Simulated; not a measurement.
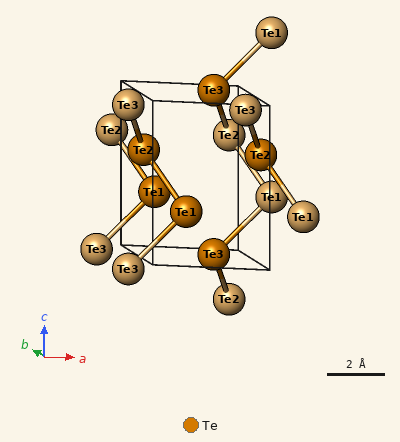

The input geometry of run 1 (ball-and-stick view of the cell of the calculation, seen slightly off an axis; neighbours outside the cell are drawn fainter; atoms are numbered from 1 in the order of the input). Near neighbours in the crystal (not all of them lie inside the picture): Te has 2 Te at 2.90 Å.

**Two runs on Te**

System: Te (P3₁21, 3 atoms in the cell).
Method of run 1: DFT, LDA (PW92), plane waves (420 eV) with PAW, scalar-relativistic, no spin polarisation.

Text and figures count atoms from 1; the logs count them from 0 in places.

Input file, run 1:
```yaml
crystal:
  lattice:
    - [4.2966332825, 0.0, 0.0]
    - [-2.1483166412, 3.7209935734, 0.0]
    - [0.0, 0.0, 5.9041060663]
  atoms:
    - { symbol: Te, position: [0.2855404168, 1.0, 0.3333333333] }
    - { symbol: Te, position: [1.0, 0.2855404168, 0.6666666667] }
    - { symbol: Te, position: [0.7144595832, 0.7144595832, 1.0] }
hamiltonian:
  xc: lda
  pseudopotentials:
    kind: paw
    paw:
      Te: "pseudopotentials/Te.paw"
basis:
  ecutwfc: 420
  fft_grid_basis: typed
kpoints:
  mp_grid: { grid: [8, 8, 5], shift: [0, 0, 0] }
magnetization:
  spin_polarized: false
scf:
  occupations: { method: fermi_dirac, width: 0.05 }
  lower_state_search: "off"
output:
  stress: true
```

Command:
```bash
dft run input.yaml --threads 2 --pin off --max-ram 5120MiB --backend cpu --events-out ev --progress --plain --runs-dir out
```

Hardware: 2 threads of Intel Xeon (Granite Rapids), 192 GiB of memory available, shared host.

Output, shortened to warnings, some set-up lines, iterations and results (run 1):
```
Warning: [file] the record states the generating functional pbe (its physics header spells it `PBE`), which answers neither for hamiltonian.xc's functional nor for the lda family's — results may be inconsistent (PPs are generated against a specific XC)
Basis set: ecut = 420 eV, 1861 PW (Γ)
Symmetry: 6 space group operations
k-points: 40 of 320 (time reversal used)
Initial density: superposition of atomic densities (neutral atoms: chi_scale 0, normalization atom), corrected by the library's trained network
[...]
SCF iter   1: F=—  HF=-20481.601239 eV  |F-HF|=—  |Δ(HF+E_count)|=         —  Δρ=4.63e-3  dr2=8.19e-3  ethr=1.77e-3  ⟨swp⟩=7.0  Hψ=4997  notcnv=0
SCF iter   2: F=—  HF=-20481.595410 eV  |F-HF|=—  |Δ(HF+E_count)|=   5.83e-3  Δρ=2.49e-3  dr2=2.65e-3  ethr=1.71e-5  ⟨swp⟩=2.1  Hψ=1790  notcnv=0
SCF iter   3: F=—  HF=-20481.594354 eV  |F-HF|=—  |Δ(HF+E_count)|=   1.06e-3  Δρ=2.76e-4  dr2=9.04e-5  ethr=5.52e-6  ⟨swp⟩=3.0  Hψ=2117  notcnv=0
SCF iter   4: F=—  HF=-20481.594311 eV  |F-HF|=—  |Δ(HF+E_count)|=   4.35e-5  Δρ=9.55e-5  dr2=5.74e-6  ethr=1.88e-7  ⟨swp⟩=2.0  Hψ=2080  notcnv=0
SCF iter   5: F=—  HF=-20481.594304 eV  |F-HF|=—  |Δ(HF+E_count)|=   6.64e-6  Δρ=1.55e-5  dr2=1.59e-7  ethr=1.20e-8  ⟨swp⟩=2.0  Hψ=2092  notcnv=0
SCF iter   6: F=-20481.594304 eV  HF=-20481.594304 eV  |F-HF|=1.62e-8  |Δ(HF+E_count)|=   5.40e-8  Δρ=5.35e-6  dr2=1.74e-8  ethr=2.08e-10  ⟨swp⟩=5.0  Hψ=3712  notcnv=0
SCF 1 converged in 6 iterations: F = -20481.594304 eV  dr2 = 1.74e-8
SCF converged after 6 iterations
Free energy (F): -20481.594304 eV
Harris-Foulkes:  -20481.594304 eV  (|F-HF|=1.62e-8)
Internal energy: -20481.593934 eV  (E = F + TS)
E sigma→0 (E₀):  -20481.594119 eV
Entropy (-TS):   -0.000371 eV (-0.124 meV/atom)
Fermi energy:    9.710828 eV
--- Per-component energies (eV) ---
  E_band       = -760.234555
  E_kinetic    = 545.593048
  E_local      = -3595.927283  (includes V_loc(G=0)·N_el)
  E_nonlocal   = -914.810932
  E_hartree    = 2332.933260
  E_xc         = -372.216353
  E_vxc        = -315.295531  (∫ρ·V_xc dr)
  E_paw        = -13528.837706  (= ΣΔE_a)
  E_vpaw       = -1145.650227  (= ΣTr[D̂ρ^β])
  E_aug_tail   = -0.000573  (compensation charges beyond the density's cutoff)
  E_ewald      = -4950.363378
  E_core_change = 2.035984  (= ΣΔE_core)
  E_smearing   = -0.000371  (= −TS)
  E_closure    = 0.000000  (closes the sum)
  Σ components = -20481.594304   (vs F -20481.594304, Δ=0.00e0)
--- Stress (GPa, compression-positive) ---
       -0.165811       0.000000       0.000000
        0.000000      -0.165811      -0.000000
        0.000000      -0.000000       0.051997
  P = ⅓ Tr σ = -0.0932 GPa (-0.932 kbar)
```

The input of run 2 differs as follows (lines with − go, lines with + come):
```diff
-  mp_grid: { grid: [8, 8, 5], shift: [0, 0, 0] }
+  mp_grid: { grid: [4, 4, 3], shift: [0, 0, 0] }
```

How does run 2 compare with run 1?

The free energy of run 2 is 17.2 meV per atom higher, which measures how much it depends on this numerical setting. The pressure goes from −0.09 to 0.09 GPa. The number of SCF iterations is the same. The irreducible k-points go from 40 to 9.

Output, shortened to warnings, some set-up lines, iterations and results (run 2):
```
Warning: [file] the record states the generating functional pbe (its physics header spells it `PBE`), which answers neither for hamiltonian.xc's functional nor for the lda family's — results may be inconsistent (PPs are generated against a specific XC)
Basis set: ecut = 420 eV, 1861 PW (Γ)
Symmetry: 6 space group operations
k-points: 9 of 48 (time reversal used)
Initial density: superposition of atomic densities (neutral atoms: chi_scale 0, normalization atom), corrected by the library's trained network
[...]
SCF iter   1: F=—  HF=-20481.550270 eV  |F-HF|=—  |Δ(HF+E_count)|=         —  Δρ=4.81e-3  dr2=9.88e-3  ethr=1.77e-3  ⟨swp⟩=7.0  Hψ=1134  notcnv=0
SCF iter   2: F=—  HF=-20481.543884 eV  |F-HF|=—  |Δ(HF+E_count)|=   6.39e-3  Δρ=2.59e-3  dr2=3.09e-3  ethr=2.06e-5  ⟨swp⟩=1.9  Hψ=374  notcnv=0
SCF iter   3: F=—  HF=-20481.542654 eV  |F-HF|=—  |Δ(HF+E_count)|=   1.23e-3  Δρ=3.00e-4  dr2=1.08e-4  ethr=6.44e-6  ⟨swp⟩=3.0  Hψ=477  notcnv=0
SCF iter   4: F=—  HF=-20481.542600 eV  |F-HF|=—  |Δ(HF+E_count)|=   5.40e-5  Δρ=7.33e-5  dr2=4.29e-6  ethr=2.26e-7  ⟨swp⟩=2.0  Hψ=468  notcnv=0
SCF iter   5: F=—  HF=-20481.542594 eV  |F-HF|=—  |Δ(HF+E_count)|=   5.72e-6  Δρ=1.84e-5  dr2=2.30e-7  ethr=8.95e-9  ⟨swp⟩=2.0  Hψ=473  notcnv=0
SCF iter   6: F=-20481.542594 eV  HF=-20481.542594 eV  |F-HF|=4.07e-9  |Δ(HF+E_count)|=   5.72e-8  Δρ=3.27e-6  dr2=8.60e-9  ethr=2.08e-10  ⟨swp⟩=4.9  Hψ=843  notcnv=0
SCF 1 converged in 6 iterations: F = -20481.542594 eV  dr2 = 8.60e-9
SCF converged after 6 iterations
Free energy (F): -20481.542594 eV
Harris-Foulkes:  -20481.542594 eV  (|F-HF|=4.07e-9)
Internal energy: -20481.542109 eV  (E = F + TS)
E sigma→0 (E₀):  -20481.542352 eV
Entropy (-TS):   -0.000486 eV (-0.162 meV/atom)
Fermi energy:    9.743841 eV
--- Per-component energies (eV) ---
  E_band       = -759.916251
  E_kinetic    = 545.729886
  E_local      = -3596.267266  (includes V_loc(G=0)·N_el)
  E_nonlocal   = -914.787224
  E_hartree    = 2333.212180
  E_xc         = -372.245038
  E_vxc        = -315.333485  (∫ρ·V_xc dr)
  E_paw        = -13528.856679  (= ΣΔE_a)
  E_vpaw       = -1145.675904  (= ΣTr[D̂ρ^β])
  E_aug_tail   = -0.000573  (compensation charges beyond the density's cutoff)
  E_ewald      = -4950.363378
  E_core_change = 2.035984  (= ΣΔE_core)
  E_smearing   = -0.000486  (= −TS)
  E_closure    = 0.000000  (closes the sum)
  Σ components = -20481.542594   (vs F -20481.542594, Δ=0.00e0)
--- Stress (GPa, compression-positive) ---
        0.171319       0.000000       0.000000
        0.000000       0.171319      -0.000000
        0.000000      -0.000000      -0.060177
  P = ⅓ Tr σ = 0.0942 GPa (0.942 kbar)
```

The two runs side by side:

```csv
quantity,run 1,run 2
outcome,converged,converged
free energy per atom (eV),−6827.1981,−6827.1809
pressure (GPa),−0.09,0.09
SCF iterations,6,6
irreducible k-points,40,9
plane waves at Γ,1861,1861
wall time (shared host),1.9 s,0.86 s
```

For both runs: Warnings: the PAW datasets were made with another functional.
